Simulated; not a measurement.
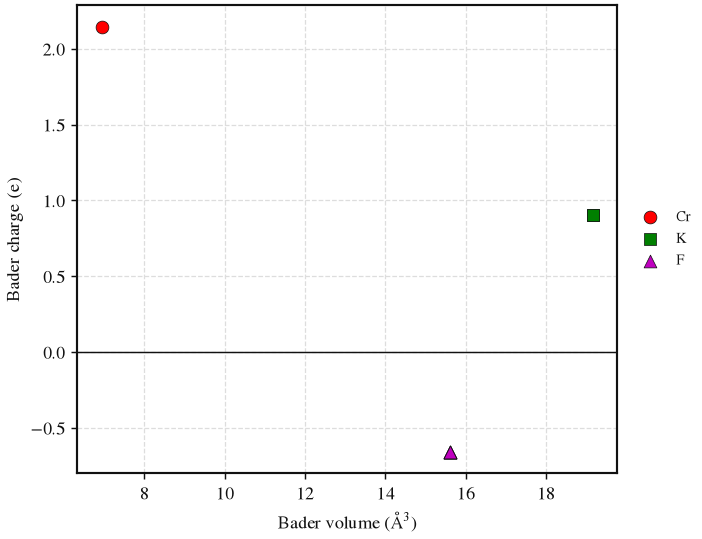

Bader charges of the atoms (positive: electrons lost), against the volumes of their basins.

The material is K2CrF6, space group Fm-3m, 9 atoms in the cell.

Level of theory: DFT with PBE, PAW plane waves, spin-polarised, 5×5×5 k mesh, Fermi-Dirac smearing of 0.1 eV.

Which way does charge flow, and how much?

The Bader charges are Cr +2.15 e, K +0.90 e and F −0.66 e. Summed over the cell, Cr gives up most (2.1 e) and F takes most (4.0 e).

Which atoms take the most room?

K has the largest basins, 19.2 Å³ on average, and Cr the smallest, 6.9 Å³.

The structure was built from a prototype or by substitution, so it need not be a known phase. The atoms aren't at rest in this cell (largest force 0.8 eV/Å), so the relaxed material can differ.

The run behind this (9 atoms in its input) took 40 s on 2 threads (processor not recorded). The program was a development build.
